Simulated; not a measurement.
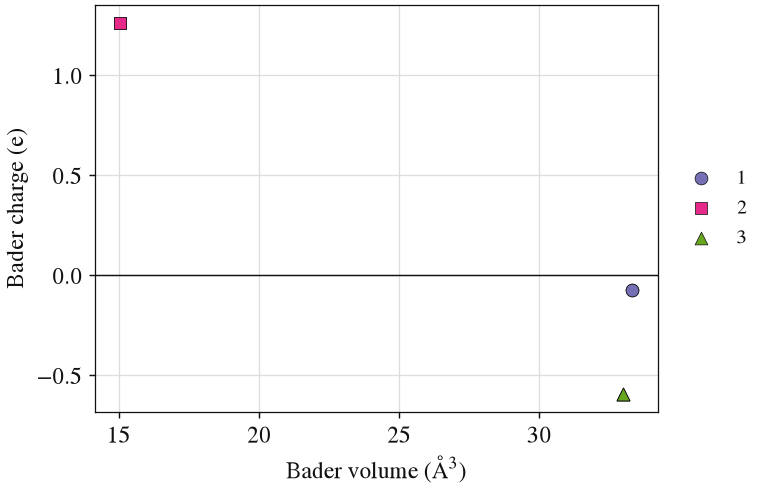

Bader charges of the atoms (positive: electrons lost), against the volumes of their basins.

System: YAgSb2, space group P6_3/mmc, 8 atoms in the cell.

DFT with PBE, PAW plane waves, no spin polarisation, 9×9×3 k mesh, 420 eV cutoff, Fermi-Dirac smearing of 0.1 eV.

Question: Which number is which element?

Answer: 1 is Ag; 2 is Y; 3 is Sb. The Bader charges are Y +1.26 e, Ag −0.07 e and Sb −0.59 e.

The structure was built from a prototype or by substitution, so it need not be a known phase. The atoms aren't at rest in this cell (largest force 1.8 eV/Å), so the relaxed material can differ. The cell is at 20 GPa in this functional.

The run behind this (8 atoms in its input) took 2.4 min of wall time on one thread (processor not recorded). The program was a development build.
